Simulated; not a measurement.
**Two runs on Co**

System: Co (4 atoms in the cell).
Method of the first run: DFT LDA, scalar-relativistic, plane waves, PAW, spin-polarised.

Text and figures count atoms from 1; the logs count them from 0 in places.

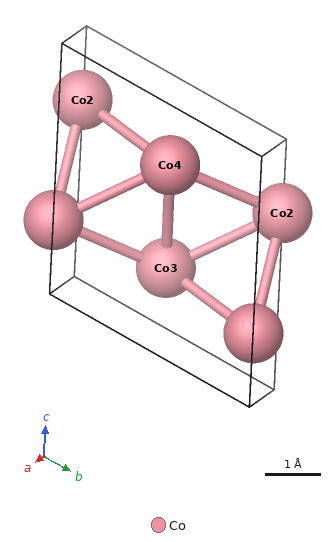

The structure (ball-and-stick view of the reduced cell, seen slightly off an axis; atoms are numbered from 1 in the order of the input).

## Input file, the first run
```yaml
crystal:
  lattice:
    - [2.4294441922, 0.0, 0.0]
    - [-1.2147220961, 2.1039603875, 3.9179299248]
    - [0.0, 0.0, 7.8358598496]
  atoms:
    - { symbol: Co, position: [0.3333333333, 0.6666666667, 0.0416666667], spin: 1.5 }
    - { symbol: Co, position: [0.6666666667, 0.3333333333, 0.9583333333], spin: 1.5 }
    - { symbol: Co, position: [0.3333333333, 0.6666666667, 0.5416666667], spin: 1.5 }
    - { symbol: Co, position: [0.6666666667, 0.3333333333, 0.4583333333], spin: 1.5 }
basis:
  ecutwfc: 420
  ecutrho_ratio: 4
kpoints:
  mp_grid: { grid: [20, 20, 20] }
hamiltonian:
  xc: lda
scf:
  occupations: { method: gaussian, width: 0.05 }
output:
  forces: true
  stress: true
  eigenvalues: true
  populations: true
magnetization:
  spin_polarized: true
```

Hardware: 4 threads of an x86-64 CPU, shared host.

## Output, shortened to warnings, some set-up lines, iterations and results (the first run)
```
Basis set: ecut = 420 eV, 783 PW (Γ)
Symmetry: 16 space group operations
k-points: 1166 of 8000
Initial density: superposition of atomic densities (chi_scale 0.1, normalization cell)
[...]
SCF iter   1: F=—  HF=-20249.918028 eV  |F-HF|=—  |Δ(HF+E_count)|=         —  Δρ=1.14e-1 (↑6.51e-2 ↓1.14e-1)  dr2=7.12e0  dr2_m=2.33e-1  M=5.614 μB ∫|m|=5.773 μB  β_m=0.30  …
SCF iter   2: F=—  HF=-20247.669060 eV  |F-HF|=—  |Δ(HF+E_count)|=    2.25e0  Δρ=6.97e-2 (↑3.45e-2 ↓6.97e-2)  dr2=4.63e-1  dr2_m=9.63e-1  M=6.321 μB ∫|m|=6.558 μB  β_m=0.37  …
SCF iter   3: F=—  HF=-20248.971819 eV  |F-HF|=—  |Δ(HF+E_count)|=    1.30e0  Δρ=3.77e-2 (↑3.77e-2 ↓2.78e-2)  dr2=2.52e-2  dr2_m=3.81e-1  M=6.284 μB ∫|m|=6.574 μB  β_m=0.60  …
SCF iter   4: F=—  HF=-20250.597030 eV  |F-HF|=—  |Δ(HF+E_count)|=    1.63e0  Δρ=3.22e-2 (↑3.22e-2 ↓2.74e-3)  dr2=2.00e-1  dr2_m=1.02e-1  M=6.195 μB ∫|m|=6.535 μB  β_m=0.80  …
SCF iter   5: F=—  HF=-20251.072548 eV  |F-HF|=—  |Δ(HF+E_count)|=   4.76e-1  Δρ=1.54e-2 (↑1.54e-2 ↓2.14e-3)  dr2=5.36e-2  dr2_m=2.41e-2  M=6.101 μB ∫|m|=6.469 μB  β_m=0.86  …
SCF iter   6: F=—  HF=-20251.071847 eV  |F-HF|=—  |Δ(HF+E_count)|=   7.01e-4  Δρ=6.63e-3 (↑6.63e-3 ↓3.15e-3)  dr2=4.49e-3  dr2_m=8.48e-3  M=6.085 μB ∫|m|=6.460 μB  β_m=0.88  …
SCF iter   7: F=—  HF=-20251.071884 eV  |F-HF|=—  |Δ(HF+E_count)|=   3.67e-5  Δρ=1.06e-3 (↑5.32e-4 ↓1.06e-3)  dr2=5.62e-4  dr2_m=3.39e-5  M=6.076 μB ∫|m|=6.459 μB  β_m=0.94  …
SCF iter   8: F=—  HF=-20251.072246 eV  |F-HF|=—  |Δ(HF+E_count)|=   3.62e-4  Δρ=4.46e-4 (↑9.18e-5 ↓4.46e-4)  dr2=3.52e-5  dr2_m=2.27e-5  M=6.080 μB ∫|m|=6.463 μB  β_m=0.97  …
SCF iter   9: F=—  HF=-20251.072252 eV  |F-HF|=—  |Δ(HF+E_count)|=   6.32e-6  Δρ=5.51e-5 (↑2.07e-5 ↓5.51e-5)  dr2=5.04e-7  dr2_m=4.76e-7  M=6.081 μB ∫|m|=6.464 μB  β_m=0.98  …
SCF iter  10: F=—  HF=-20251.072252 eV  |F-HF|=—  |Δ(HF+E_count)|=   1.36e-7  Δρ=8.53e-6 (↑7.19e-6 ↓8.53e-6)  dr2=6.98e-8  dr2_m=2.89e-10  M=6.081 μB ∫|m|=6.464 μB  β_m=0.99  …
SCF iter  11: F=-20251.072252 eV  HF=-20251.072252 eV  |F-HF|=9.46e-11  |Δ(HF+E_count)|=   8.32e-9  Δρ=9.28e-7 (↑9.28e-7 ↓7.86e-7)  dr2=1.68e-10  dr2_m=4.64e-11  M=6.081 μB …
SCF 1 converged in 11 iterations: F = -20251.072252 eV  dr2 = 1.68e-10
SCF converged after 11 iterations
Magnetization: 6.0810 μB (37.0405 up, 30.9595 down)
Absolute magnetization: 6.4662 μB (∫|ρ↑−ρ↓|, with the PAW one-centre terms)
Spin contamination: 0.0620 ħ² per cell (⟨S²⟩ above its minimum at these occupations)
Per-site moments (μB) at R_I (Å): [(1.5649084187222144, 0.993854820100774), (1.5649084187222153, 0.9938548201007741), (1.5649084187222142, 0.993854820100774), (1.5649084187222149, 0.993854820100774)]
Free energy (F): -20251.072252 eV
Harris-Foulkes:  -20251.072252 eV  (|F-HF|=9.46e-11)
Internal energy: -20251.068039 eV  (E = F + TS)
E sigma→0 (E₀):  -20251.070146 eV
Entropy (-TS):   -0.004213 eV (-1.053 meV/atom)
Fermi energy:    20.080369 eV
--- Per-component energies (eV) ---
  E_band       = -868.950798
  E_kinetic    = 1825.672587
  E_local      = -10886.555186  (includes V_loc(G=0)·N_el)
  E_nonlocal   = 1837.080663
  E_hartree    = 4567.948001
  E_xc         = -634.104645
  E_vxc        = -823.255697  (∫ρ·V_xc dr)
  E_paw        = -5810.431068  (= ΣΔE_a)
  E_vpaw       = -1957.790057  (= ΣTr[D̂ρ^β])
  E_aug_tail   = 0.000134  (compensation charges beyond the density's cutoff)
  E_ewald      = -11152.351528
  E_core_change = 1.673002  (= ΣΔE_core)
  E_smearing   = -0.004213  (= −TS)
  E_closure    = 0.000000  (closes the sum)
  Σ components = -20251.072252   (vs F -20251.072252, Δ=0.00e0)
--- Forces (eV/Å), atoms counted from 1 ---
  atom   1  Co     0.00000000     0.00027029    -0.00000000
  atom   2  Co    -0.00000000    -0.00027029    -0.00000000
  atom   3  Co     0.00000000     0.00027029    -0.00000000
  atom   4  Co    -0.00000000    -0.00027029    -0.00000000
  max |Σ_I F_I| component: 2.78e-17 eV/Å
--- Stress (GPa, compression-positive) ---
        0.044983      -0.000000      -0.000000
       -0.000000      -0.022946       0.000000
       -0.000000       0.000000       0.009061
  P = ⅓ Tr σ = 0.0104 GPa (0.104 kbar)
--- Löwdin populations: 4 sites ---
  site symbol       q [e]    m [muB]
     0     Co     16.7920     1.5647
     1     Co     16.7920     1.5647
     2     Co     16.7920     1.5647
     3     Co     16.7920     1.5647
  spilling = 0.012236 (of n_electrons = 68.000000)
```

The input of the second run differs as follows (lines with − go, lines with + come):
```diff
-    - { symbol: Co, position: [0.3333333333, 0.6666666667, 0.5416666667], spin: 1.5 }
-    - { symbol: Co, position: [0.6666666667, 0.3333333333, 0.4583333333], spin: 1.5 }
+    - { symbol: Co, position: [0.3333333333, 0.6666666667, 0.5416666667], spin: -1.5 }
+    - { symbol: Co, position: [0.6666666667, 0.3333333333, 0.4583333333], spin: -1.5 }
```

What does this change do to the results?

With the same functional and potentials, the second run lies 124.8 meV per atom higher. The net moment of the cell goes from 6.08 to 0.00 μB. The pressure goes from 0.01 to −11.82 GPa. The irreducible k-points go from 1166 to 2112.

## Output, shortened to warnings, some set-up lines, iterations and results (the second run)
```
WARN: the starting moments were not kept: the SCF closed with an absolute magnetisation of 4.6e-5 μB, where they sum to 6 μB in size (4 sites). That is at most 0.1 of that sum. Measured as dr2_m measures the in/out step, that magnetisation stands 1.4e-9 eV from none, at or under the dr2_threshold of 1.0e-7 eV: it is no larger than a step whose dr2_m would equal this threshold. The system may hold …
Basis set: ecut = 420 eV, 783 PW (Γ)
Symmetry: 4 space group operations
k-points: 2112 of 8000
Initial density: superposition of atomic densities (chi_scale 0.1, normalization cell)
[...]
SCF iter   1: F=—  HF=-20250.490280 eV  |F-HF|=—  |Δ(HF+E_count)|=         —  Δρ=1.66e-1 (↑1.66e-1 ↓1.66e-1)  dr2=7.97e0  dr2_m=6.84e0  M=0.000 μB ∫|m|=2.012 μB  β_m=0.30  …
SCF iter   2: F=—  HF=-20247.303279 eV  |F-HF|=—  |Δ(HF+E_count)|=    3.19e0  Δρ=8.38e-2 (↑8.38e-2 ↓8.38e-2)  dr2=5.56e-1  dr2_m=2.40e0  M=0.000 μB ∫|m|=2.364 μB  β_m=0.42  …
SCF iter   3: F=—  HF=-20249.297664 eV  |F-HF|=—  |Δ(HF+E_count)|=    1.99e0  Δρ=5.09e-2 (↑5.09e-2 ↓5.09e-2)  dr2=2.13e-2  dr2_m=9.38e-1  M=0.000 μB ∫|m|=1.974 μB  β_m=0.71  …
SCF iter   4: F=—  HF=-20250.619057 eV  |F-HF|=—  |Δ(HF+E_count)|=    1.32e0  Δρ=2.02e-2 (↑2.02e-2 ↓2.02e-2)  dr2=2.15e-1  dr2_m=8.42e-2  M=0.000 μB ∫|m|=0.936 μB  β_m=0.86  …
SCF iter   5: F=—  HF=-20250.515762 eV  |F-HF|=—  |Δ(HF+E_count)|=   1.03e-1  Δρ=2.02e-2 (↑2.02e-2 ↓2.02e-2)  dr2=3.00e-1  dr2_m=6.28e-3  M=0.000 μB ∫|m|=0.206 μB  β_m=0.93  …
[... 10 lines ...]
SCF iter  16: F=-20250.573208 eV  HF=-20250.573208 eV  |F-HF|=0.00e0  |Δ(HF+E_count)|=    0.00e0  Δρ=1.35e-7 (↑1.35e-7 ↓1.35e-7)  dr2=4.30e-12  dr2_m=1.95e-12  M=0.000 μB …
SCF 1 converged in 16 iterations: F = -20250.573208 eV  dr2 = 4.30e-12
SCF iter   1: F=—  HF=-20250.573208 eV  |F-HF|=—  |Δ(HF+E_count)|=         —  Δρ=1.36e-7 (↑1.36e-7 ↓1.36e-7)  dr2=4.35e-12  dr2_m=2.02e-12  M=0.000 μB ∫|m|=0.000 μB  …
SCF iter   2: F=-20250.573208 eV  HF=-20250.573208 eV  |F-HF|=1.09e-11  |Δ(HF+E_count)|=  3.64e-12  Δρ=1.63e-7 (↑1.63e-7 ↓1.63e-7)  dr2=9.55e-12  dr2_m=1.80e-12  M=-0.000 μB …
SCF 2 converged in 2 iterations: F = -20250.573208 eV  dr2 = 9.55e-12
WARN: the starting moments were not kept: the SCF closed with an absolute magnetisation of 4.6e-5 μB, where they sum to 6 μB in size (4 sites). That is at most 0.1 of that sum. Measured as dr2_m measures the in/out step, that magnetisation stands 1.4e-9 eV from none, at or under the dr2_threshold …
SCF converged after 16 iterations
Magnetization: 0.0000 μB (34.0000 up, 34.0000 down)
Absolute magnetization: 0.0000 μB (∫|ρ↑−ρ↓|, with the PAW one-centre terms)
Spin contamination: 0.0000 ħ² per cell (⟨S²⟩ above its minimum at these occupations)
Per-site moments (μB) at R_I (Å): [(-1.143856648693988e-5, 0.9938548198379662), (-1.1438566487384787e-5, 0.9938548198379662), (1.1438566486939883e-5, 0.9938548198379668), (1.1438566487384783e-5, 0.9938548198379668)]
Free energy (F): -20250.573208 eV
Harris-Foulkes:  -20250.573208 eV  (|F-HF|=0.00e0)
Internal energy: -20250.560634 eV  (E = F + TS)
E sigma→0 (E₀):  -20250.566921 eV
Entropy (-TS):   -0.012573 eV (-3.143 meV/atom)
Fermi energy:    20.146778 eV
--- Per-component energies (eV) ---
  E_band       = -873.126073
  E_kinetic    = 1826.670332
  E_local      = -10878.553895  (includes V_loc(G=0)·N_el)
  E_nonlocal   = 1830.949685
  E_hartree    = 4561.483077
  E_xc         = -634.533630
  E_vxc        = -823.800700  (∫ρ·V_xc dr)
[...]
```

## The two runs side by side

| quantity | the first run | the second run |
| --- | --- | --- |
| outcome | converged | converged |
| free energy per atom (eV) | −5062.7681 | −5062.6433 |
| energy per atom, smearing taken to zero (eV) | −5062.7675 | −5062.6417 |
| net moment of the cell (μB) | 6.08 | 0.00 |
| absolute moment of the cell (μB) | 6.47 | 0.00 |
| pressure (GPa) | 0.01 | −11.82 |
| largest force (eV/Å) | 0.000 | 0.000 |
| SCF iterations | 11 | – |
| irreducible k-points | 1166 | 2112 |
| plane waves at Γ | 783 | 783 |
| wall time (shared host) | 82 s | 3.6 min |

For the second run: Warnings: the search outside the symmetry group is no proof of a minimum; starting moments were lost or changed; no lower state was ruled out. The cell is under a tension of 11.8 GPa at this level, so it is not at its volume of zero pressure.
